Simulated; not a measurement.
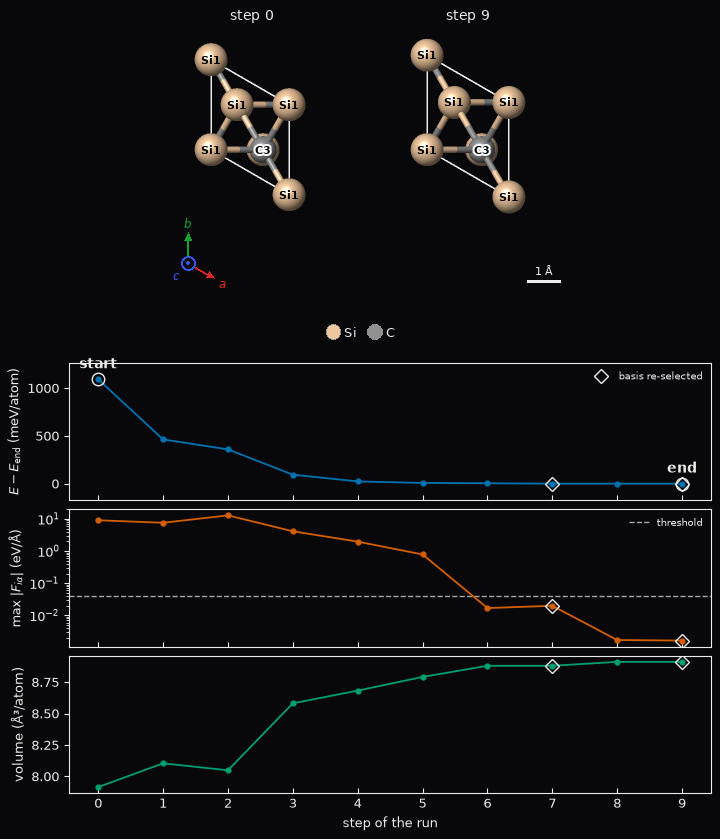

First and last geometry of a relaxation of a crystal of SiC$_{2}$ (a generated structure, set up in R-3m) (coarse preliminary run), with the history of the run. Style: ball-and-stick. Shown: the conventional cell (3 times the calculation's cell), along the c axis. Lengths and directions refer to the drawn axes.

Method: DFT PBE, scalar-relativistic, plane waves, PAW. Settings: plane-wave cutoff 420 eV; k-point mesh 6 × 6 × 6; occupations gaussian; smearing width 0.1 eV; no spin polarisation; cell and atoms relaxed; force threshold 0.04 eV/Å; at most 70 steps.

Q: Read the history and describe the run.

A: It converged. The largest moves relative to the cell, 0.24 Å, are those of C atoms. Si stays in place. Cell: a = b 2.776 → 2.912 Å (+4.9 %), c 10.677 → 10.921 Å (+2.3 %). Volume +12.6 %. Among the contacts that change: C–C 1.792 → 1.350 Å, C–Si 1.830 → 2.034 Å. New near contacts form: C–C (1.79 → 1.35 Å). Bond angles that change, for instance: Si–C–Si 98.7° → 91.4°, C–Si–C 81.3° → 88.6°, C–Si–C 98.7° → 91.4°. The space group stays R-3m (No. 166). Over 7 accepted moves (9 points after the start) the energy falls by 1092 meV per atom. The largest force component goes from 9.1 to 0.0016 eV/Å. The pressure goes from 54.34 to 0.07 GPa. At 2 points the geometry stayed and the basis and grid were re-selected for the new cell (energy shift of 4.5 meV per atom at most each time). Cost: 10 s on 1 thread of Intel(R) Xeon(R) Processor @ 2.70GHz, on a shared host, peak memory 0.32 GiB.
